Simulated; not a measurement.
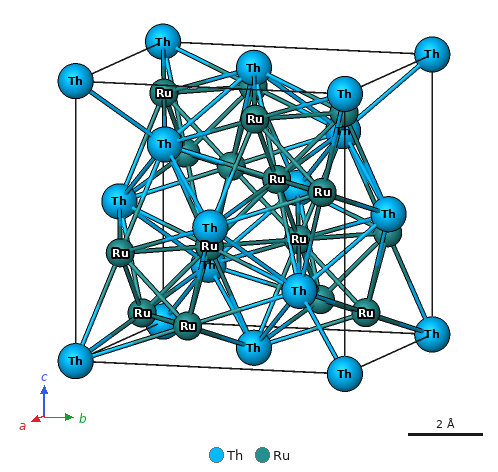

Ball-and-stick drawing of the structure, looking slightly off an axis. The conventional unit cell is outlined; an atom on or near a face, edge or corner is repeated at each equivalent position.

ThRu₂, cubic Laves phase (C15, MgCu₂ type), space group Fd-3m (No. 227), a = 7.669 Å, b = 7.669 Å, c = 7.669 Å, α = 90.00°, β = 90.00°, γ = 90.00°. The model was built from a structure type known for this compound. Earlier steps of the study may have refined or changed the cell and positions. It went into a calculation with the program.

This one geometry was computed with an electronic-structure code (DFT, plane waves, PAW) at five levels of theory: PBE with spin-orbit coupling, PBE, r2SCAN, PBEsol and LDA.

Question: Which level gives the highest pressure at this volume, and what does that say about its equilibrium volume?

Answer: Highest: PBE with spin-orbit coupling (0.0 GPa) and PBE (0.0 GPa), which points to the largest equilibrium volume. Lowest, with the smallest volume: LDA (-10.5 GPa). Levels within 0.5 GPa of each other can't be told apart.

Question: How does the band gap change with the level of theory?

Answer: All levels give a metal.

Question: Collect the results in a table.

Answer:
| level | cutoff (eV) | k-mesh of the run's cell | gap (eV) | pressure (GPa) |
| --- | --- | --- | --- | --- |
| PBE with spin-orbit coupling | 420 | 8×8×8 | metal | 0.0 |
| PBE | 420 | 8×8×8 | metal | 0.0 |
| r2SCAN | 500 | 8×8×8 | metal | -2.4 |
| PBEsol | 420 | 8×8×8 | metal | -6.9 |
| LDA | 420 | 8×8×8 | metal | -10.5 |

Gaps are taken on the k-mesh, the band path or extra points of each run.

Wall time of the runs with 6 atoms in the input: LDA single point, 2.9 s; PBEsol single point, 2.9 s; r2SCAN single point, 7.2 s; PBE single point, 18 s; PBE single point with spin-orbit coupling, 31 s. They ran on 4 threads of Arm Neoverse V2. Launch command: `dft run input.yaml --threads 4 --pin off --max-ram 8192MiB --backend cpu --events-out ev --progress --plain --runs-dir out`. This isn't a like-for-like benchmark. The hosts were shared, so the times are rough. The program was a development build.
